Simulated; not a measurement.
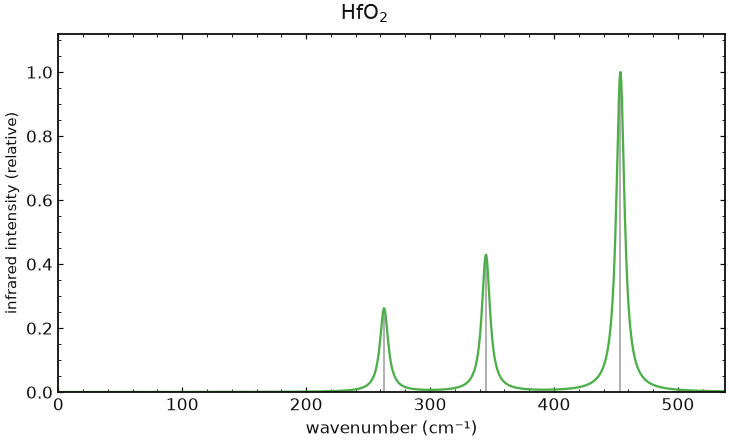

The plot gives the computed infrared spectrum of the zone-centre phonons for HfO₂, space group I4_1/amd (No. 141) (cell built by us, not taken from a database). Lines are broadened by Lorentzians of 8 cm⁻¹ full width; the spectrum is scaled to its strongest line. These are zero-field (TO) frequencies; inactive modes don't show.

The given structure:
```xyz
6
Lattice="-2.0093 2.0093 5.3235 2.0093 -2.0093 5.3235 2.0093 2.0093 -5.3235" Properties=species:S:1:pos:R:3 pbc="T T T"
Hf    0.0000    0.0000    0.0000
Hf    0.0000    2.0093    2.6617
O     0.0000    0.0000    8.4995
O     0.0000    2.0093    4.8092
O     0.0000    2.0093    0.5143
O     0.0000    0.0000    2.1474
```

Method: infrared-active and silent optical phonons at the zone centre of an insulator with atoms at rest in the given cell, intensity summed over the level, zero macroscopic field, imaginary frequencies are negative; PAW. Level: PBE, no spin polarisation.

- wave cutoff: 420 eV
- k mesh: 8×8×8
- occupations: fixed
- pressure: 0 GPa

Question: Which are the strongest infrared lines?

Answer: The strongest infrared line is at 453.6 cm⁻¹, followed by 345.1 (43 % of it) and 262.9 (26 % of it).

The PBE phonon run behind this took 9.5 min of wall time on 4 threads of Arm Neoverse V1, with a peak memory of 4 GiB. Launch command: `dft run input.yaml --threads 4 --pin off --max-ram 8192MiB --backend cpu --events-out ev --progress --plain --runs-dir out`. The host was shared with other jobs. The program was a development build.
